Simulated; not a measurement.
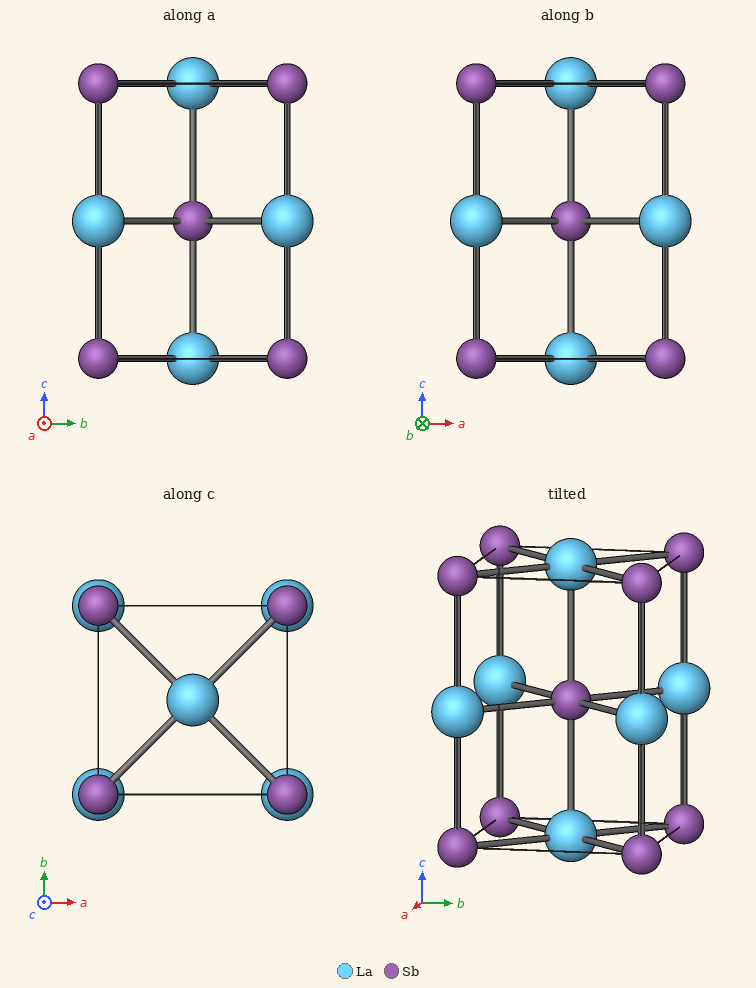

Crystal structure, ball-and-stick style, seen along the a axis, along the b axis, along the c axis and slightly off an axis. The edges of the conventional unit cell are marked.

Lattice parameters: a = 4.6202 Å, b = 4.6202 Å, c = 6.7300 Å, α = 90.000°, β = 90.000°, γ = 90.000°.

**Express the structure as a CIF in P1 with every atom of the cell.**

```cif
data_structure
_symmetry_space_group_name_H-M 'P 1'
_symmetry_Int_Tables_number 1
_cell_length_a 4.6202
_cell_length_b 4.6202
_cell_length_c 6.7300
_cell_angle_alpha 90.000
_cell_angle_beta 90.000
_cell_angle_gamma 90.000
_cell_volume 143.66
loop_
_atom_site_label
_atom_site_type_symbol
_atom_site_fract_x
_atom_site_fract_y
_atom_site_fract_z
_atom_site_occupancy
La1 La 0.5000 0.5000 0.0000 1
Sb1 Sb 0.0000 0.0000 0.0000 1
La2 La 0.0000 0.0000 0.5000 1
Sb2 Sb 0.5000 0.5000 0.5000 1
```

The initial geometry was a structure type known for this compound. The cell was then strained or its atoms displaced on purpose. An electronic-structure calculation with the program was run on it.

Timing: the HSE06 single point behind this (2 atoms in its input) took 1.8 min on 4 threads of Intel Xeon at 2.5 GHz (Skylake/Cascade Lake), with a peak memory of 2.5 GiB. The host was shared, and the program was a development build.
